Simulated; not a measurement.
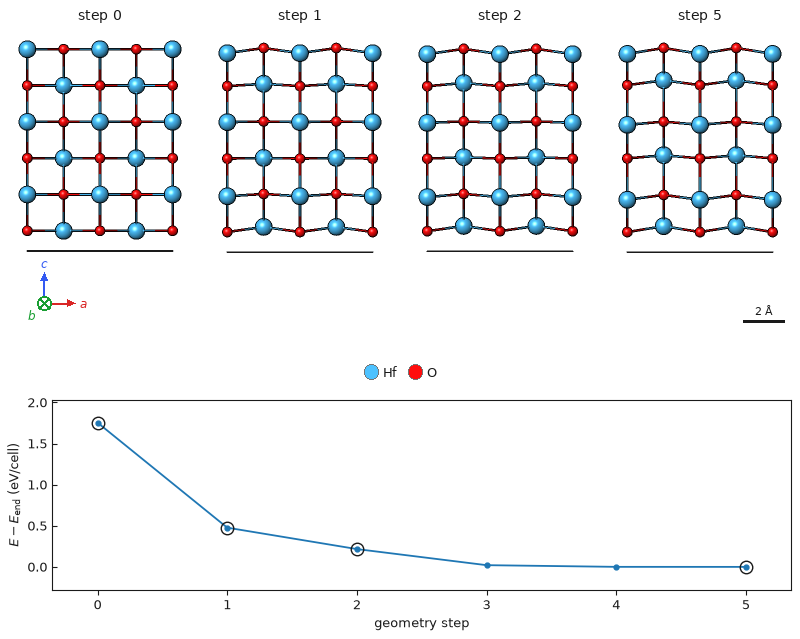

Frames of a relaxation of a slab of composition HfO$_{2}$ (cut from the Fm-3m phase), marked on the history of the run. Style: ball-and-stick. Shown: the 2 × 1 repeat of the cell, outlined in the plane, without the vacuum (origin shifted), along the b axis.

The slab is the (1 1 0) face of HfO2.

Computed with DFT PBE, scalar-relativistic, plane waves, PAW.

Input file:
```yaml
crystal:
  lattice:
    - [3.6045556795, 0.0, 0.0]
    - [0.0, 5.0976115282, 0.0]
    - [0.0, 0.0, 24.0113891987]
  atoms:
    - { symbol: Hf, position: [0.5, 0.5, 0.3123517735] }
    - { symbol: O, position: [0.0, 0.75, 0.3123517735] }
    - { symbol: O, position: [0.0, 0.25, 0.3123517735] }
    - { symbol: Hf, position: [0.0, 0.0, 0.3874110641] }
    - { symbol: O, position: [0.5, 0.25, 0.3874110641] }
    - { symbol: O, position: [0.5, 0.75, 0.3874110641] }
    - { symbol: Hf, position: [0.5, 0.5, 0.4624703547] }
    - { symbol: O, position: [0.0, 0.75, 0.4624703547] }
    - { symbol: O, position: [0.0, 0.25, 0.4624703547] }
    - { symbol: Hf, position: [0.0, 0.0, 0.5375296453] }
    - { symbol: O, position: [0.5, 0.25, 0.5375296453] }
    - { symbol: O, position: [0.5, 0.75, 0.5375296453] }
    - { symbol: Hf, position: [0.5, 0.5, 0.6125889359] }
    - { symbol: O, position: [0.0, 0.75, 0.6125889359] }
    - { symbol: O, position: [0.0, 0.25, 0.6125889359] }
    - { symbol: Hf, position: [0.0, 0.0, 0.6876482265] }
    - { symbol: O, position: [0.5, 0.25, 0.6876482265] }
    - { symbol: O, position: [0.5, 0.75, 0.6876482265] }
basis:
  ecutwfc: 420
kpoints:
  mp_grid: { grid: [7, 5, 1] }
hamiltonian:
  xc: pbe
scf:
  occupations: { method: gaussian, width: 0.05 }
output:
  forces: true
  eigenvalues: true
  write_density: true
  write_potential: true
  elf: true
  volumetric_format: npy
relax:
  adjacent_minimum: "off"
  f_tol: 0.02
  max_steps: 60
efield:
  axis: 3
  dipole_correction: true
  ramp_width: 0.04
```

Command:
```bash
dft run input.yaml --threads 4 --pin off --max-ram 9216MiB --backend cpu --events-out ev --progress --plain --runs-dir out
```

Q: Describe the path.

A: After 5 geometry steps the energy has fallen by 1.754 eV per cell of the calculation. Largest force component: 4.2 eV/Å at the start, 0.018 eV/Å at the end. The largest moves relative to the structure's centre, 0.26 Å, are those of Hf4 and Hf13. Hf13 goes along the normal (+c). By element the largest moves are Hf 0.26 Å, O 0.08 Å. The lattice vectors keep their values. Some distances before and after: Hf13–Hf16 3.605 → 3.385 Å, Hf4–O8 2.207 → 2.421 Å, Hf1–O5 2.207 → 2.019 Å, Hf10–O14 2.207 → 2.358 Å. Among the angles between lasting bonds that change: O2–Hf1–O3 180.0° → 164.6°, O5–Hf1–O6 70.5° → 79.7°, O2–Hf1–O5 109.5° → 117.3°. From step 0 to 1: Hf atoms move most (0.19 Å), energy −1.277 eV per cell of the calculation. From step 1 to 2: Hf atoms move most (0.05 Å), energy −0.260 eV per cell of the calculation. From step 2 to 5: Hf atoms move most (0.13 Å), energy −0.217 eV per cell of the calculation.

| step | E − E(0), meV/atom | largest force component, eV/Å |
| --- | --- | --- |
| 0 | 0.00 | 4.2261 |
| 1 | -70.95 | 1.5068 |
| 2 | -85.42 | 0.9493 |
| 3 | -96.30 | 0.3467 |
| 4 | -97.43 | 0.0606 |
| 5 | -97.46 | 0.0176 |

Time and hardware: the PBE relaxation behind this (18 atoms in its input) took 4.4 min (wall time) on 4 threads of Arm Neoverse V2, with a peak memory of 1.6 GiB. The host was shared, so the time is rough. The program was a development build.
